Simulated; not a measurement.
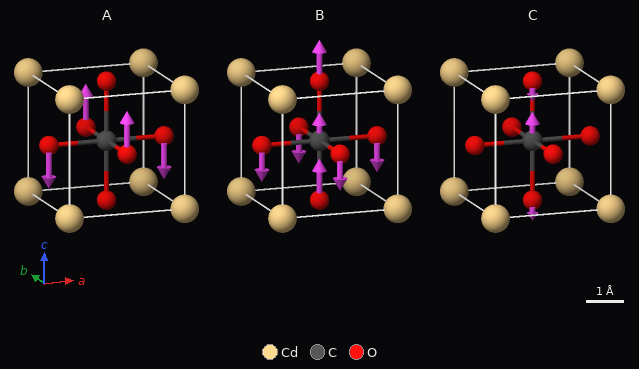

Three optical modes of solid CdCO3 (a generated structure) at a fixed volume at the zone centre, in no order (one member of each degenerate set). The pink arrows give the relative displacements of the atoms. The picture is a ball-and-stick view of the cell of the calculation, seen slightly off an axis. Only the shorter bonds are drawn.

Level of theory: DFT PBEsol, scalar-relativistic, plane waves, PAW. Set-up: plane-wave cutoff 420 eV; k-point mesh 10 × 10 × 10; occupations fermi dirac; smearing width 0.15 eV; no spin polarisation.

The frequencies depend somewhat on the k-mesh and the smearing.

Rank the modes by frequency, softest first.

Answer. C (1070i cm⁻¹), A (244 cm⁻¹), B (541 cm⁻¹). C, T₁u: The Cd atoms hardly move; all motion is along c; it stretches the shortest C–O bonds (1.67 Å); the kinetic energy is shared as C 66 %, O 34 %. A, T₂u: The Cd and C atoms stay at rest; all motion is along c; atoms of one kind move against one another, with no net shift of their sublattice. B, T₁u: The Cd atoms hardly move; all motion is along c; the kinetic energy is shared as O 90 %, C 10 %. The crystal is metallic in this run.

Cost: the PBEsol phonon run behind this took 2.5 min (wall time) on one thread of Intel Xeon at 2.5 GHz (Skylake/Cascade Lake), with a peak memory of 0.94 GiB. Command: `dft run input.yaml --threads 1 --pin off --max-ram 2560MiB --backend cpu --events-out ev --progress --plain --runs-dir out`. The host was shared, so the time is rough. The program was a development build.
